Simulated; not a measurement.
System: Mg, space group Fm-3m (No. 225).

The given structure:
```yaml
crystal:
  lattice:
    - [0.00000, 2.26289, 2.26304]
    - [2.26310, 0.00000, 2.26304]
    - [2.26310, 2.26289, 0.00000]
  atoms:
    - { symbol: Mg, position: [0.00000, 0.00000, 0.00000] }
```

Calculation: elastic stress-strain coefficients at zero temperature from small strains of the given cell, Voigt order xx yy zz yz xz xy, Cartesian axes of the cell vectors; plane waves with PAW datasets, Γ-centred k mesh. Level: PBE, no spin polarisation.

wave cutoff 420 eV; k mesh 24×24×24; occupations Fermi–Dirac; smearing width 0.15 eV; ions relaxed; strain amplitude 0.005.

Describe the result: the Young's modulus as a surface whose radius and colour give its value in each direction.

Over all directions E runs from 22 to 58 GPa, a ratio of 2.7, a strong anisotropy. E is 22 GPa along x, y and z alike, and 58 GPa along the body diagonal x + y + z. The Hill averages are K = 35 GPa and G = 15 GPa, Poisson's ratio 0.31; K/G = 2.31, above Pugh's empirical 1.75, a sign of ductile behaviour in a metal.

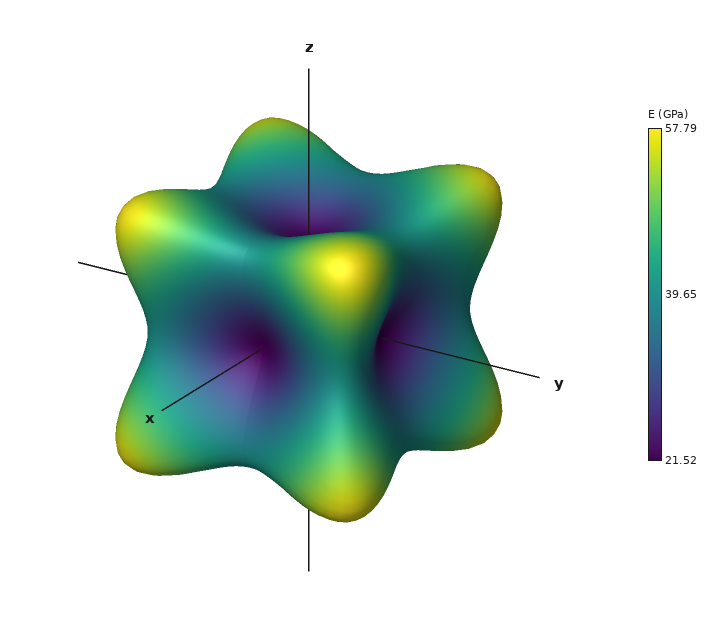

Limits of the calculation: metal sensitive to the k mesh.

Run time: the PBE elastic-constant run behind this took 24 min (wall time) on one thread of Intel Xeon at 2.5 GHz (Skylake/Cascade Lake), with a peak memory of 1.2 GiB. Launch command: `dft run input.yaml --threads 1 --pin off --max-ram 2560MiB --backend cpu --events-out ev --progress --plain --runs-dir out`. The host was shared with other jobs. The program was a development build.
